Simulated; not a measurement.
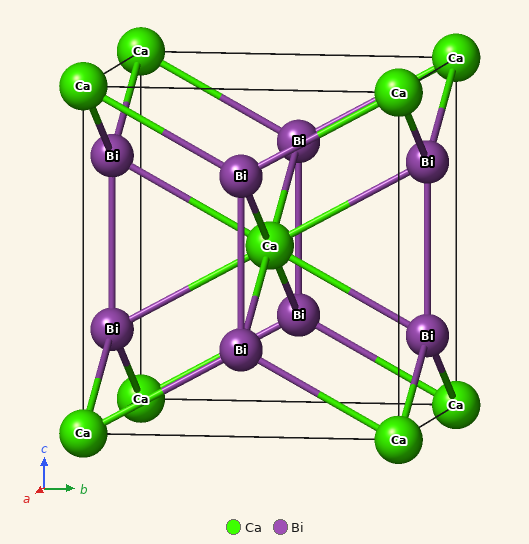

Structure drawing (ball-and-stick), viewed slightly off an axis. One conventional unit cell is outlined, and atoms on its boundary appear in each equivalent place. Cell: a = 5.86 Å, b = 5.86 Å, c = 6.39 Å, α = 90.00°, β = 90.00°, γ = 90.00°.

The structure was taken from a structure type filled with these elements by a generator (whether the compound takes this form wasn't checked). Earlier steps of the study may have refined or changed the cell and positions. The program was used for an electronic-structure calculation on it.

What structure is drawn here?

Answer. Its composition is CaBi2. Space group I4/mmm (No. 139), lattice body-centred tetragonal. With Z = 2, the cell contains 2 Ca, 4 Bi. Ca bonds to eight Bi in a distorted cubic arrangement at about 3.3 Å. Each Bi atom is coordinated by four Ca and two Bi (about 3.3 Å to Ca, 3.2 Å to Bi). With all bonds counted the structure is a three-dimensional framework. Leaving out the bonds to Ca, what remains is Bi chains along [001].

Results below were computed with DFT PBE, scalar-relativistic, plane waves, PAW; the settings were a basis cut at 420 eV, k-points about 0.13 Å⁻¹ apart, Gaussian smearing of 0.1 eV, no spin polarisation.

What does the calculation say: metal or gapped?

Answer. A metal: bands cross the Fermi level.

What charge does Bader's analysis assign to each element?

Answer. Ca +1.30 e; Bi -0.65 e.

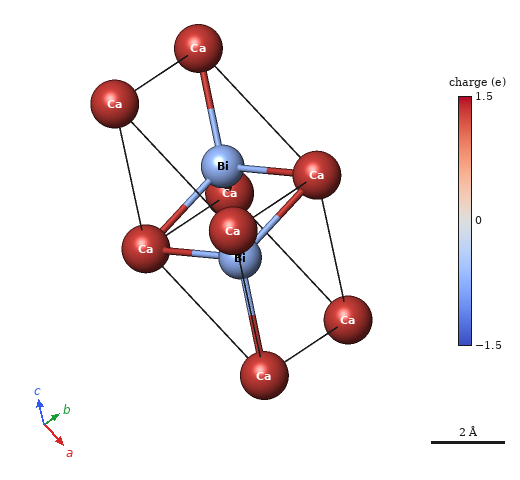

The atoms coloured by those charges. The run's cell of 3 atoms is drawn, so axes and origin can differ from the first picture.

Can this geometry be taken as optimised?

Answer. Yes. All forces vanish to within 0.01 eV/Å. The pressure is 0.0 GPa, close to zero.

Cost: the PBE single point behind this (3 atoms in its input) took 65 s of wall time on one thread of Arm Neoverse V2, with a peak memory of 0.77 GiB. Launch command: `dft run input.yaml --threads 1 --pin off --max-ram 2048MiB --backend cpu --events-out ev --progress --plain --runs-dir out`. The host was shared with other jobs. The program was a development build.
